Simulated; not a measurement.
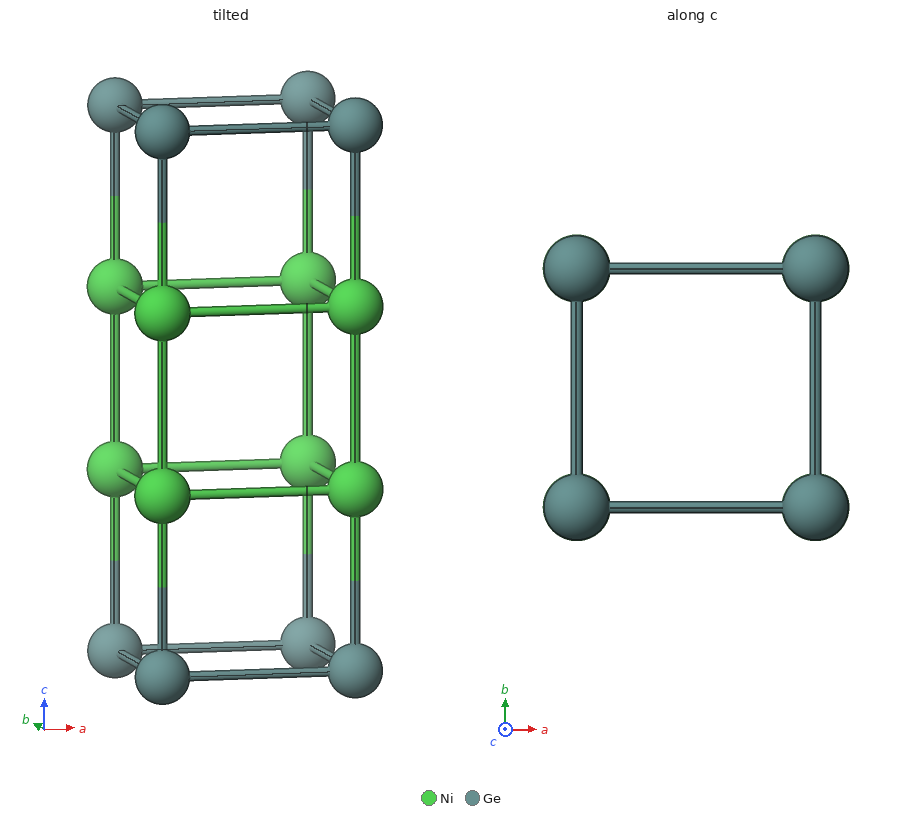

Crystal structure, ball-and-stick style, seen slightly off an axis and along the c axis. The wireframe shows the conventional unit cell. Cell: a = 2.51 Å, b = 2.51 Å, c = 6.97 Å, α = 90.00°, β = 90.00°, γ = 90.00°.

Its origin is a random cell made by a generator, so it need not be a real form of the compound. Earlier steps of the study may have refined or changed the cell and positions. The program was used for an electronic-structure calculation on it.

Describe the arrangement of the atoms.

Answer. The compound is Ni₂Ge. Its lattice is primitive tetragonal, its space group P4/mmm (No. 123). With Z = 1, the cell contains 2 Ni, 1 Ge. The neighbours of Ni are five Ni and one Ge in a distorted octahedral arrangement (about 2.3 to 2.5 Å to Ni, 2.3 Å to Ge). The neighbours of Ge are four Ge and two Ni in a distorted octahedral arrangement (about 2.5 Å to Ge, 2.3 Å to Ni). The bonds build a three-dimensional framework.

Setup: unnamed code, DFT PBE, scalar-relativistic, plane waves, PAW; a kinetic-energy cutoff of 420 eV, an 18×18×8 k-point mesh, Gaussian smearing of 0.1 eV, no spin polarisation (a spin-restricted run, not always the ground state).

What is the electronic character?

Answer. A metal: bands cross the Fermi level.

List the Bader charges.

Answer. Ni -0.05 e; Ge +0.10 e.

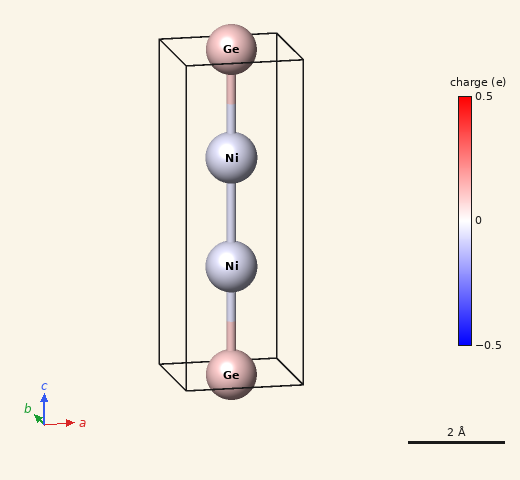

The atoms coloured by those charges. The run's cell of 3 atoms is drawn, so axes and origin can differ from the first picture.

Is the structure in equilibrium?

Answer. Yes. All forces vanish to within 0.01 eV/Å. The pressure is 0.0 GPa, close to zero.

Run time: the PBE single point behind this (3 atoms in its input) took 34 s of wall time on one thread of Intel Xeon 6975P-C (Granite Rapids), with a peak memory of 0.73 GiB. Launch command: `dft run input.yaml --threads 1 --pin off --max-ram 2560MiB --backend cpu --events-out ev --progress --plain --runs-dir out`. The host was shared, so the time is rough. The program was a development build.
